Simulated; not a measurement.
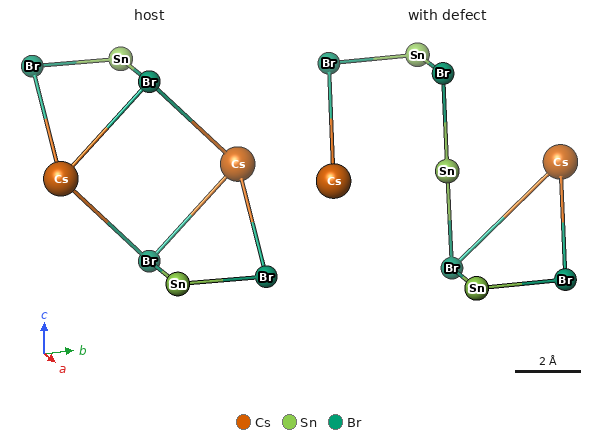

Left: perfect CsSnBr3. Right: the same region with one point defect, after relaxing the atoms in a supercell of 40 sites. Style: ball-and-stick. Shown: the atoms within 5.4 Å of one point, in a slice 5.0 Å thick across the line of sight, slightly off an axis.

All numbers below come from an electronic-structure code, DFT, PBEsol, PAW, plane waves. Settings: plane-wave cutoff 420 eV; k-point mesh 1 × 1 × 1; mesh shifted by (0.25, 0.25, 0.25); no spin polarisation. Fermi-Dirac smearing of 0.01 eV. The axes drawn are those of the host's conventional cell.

Question: Which defect is it?

Answer: An extra tin atom is put between the host's atoms (an interstitial).

The charge state of the cell is 0.

Question: What does the relaxation do around it?

Answer: The Sn atom starts at a place that has, in the undisturbed host, about 4 Br at 2.87 to 2.88 Å, 2 Cs at 2.87 to 2.88 Å around it and ends with 4 Br at 3.10 to 3.11 Å, 2 Cs at 3.69 Å. Of the host's atoms, a caesium atom moves furthest from its site, by 0.82 Å.

Time and hardware: the PBEsol relaxation behind this (41 atoms in its input) took 97 s on 7 threads of Arm Neoverse V2. Launch command: `dft run in.yaml --threads 7 --pin off --max-ram 13300MiB --runs-dir r --events-out ev --progress --plain`. The machine was shared, and the program was a development build.
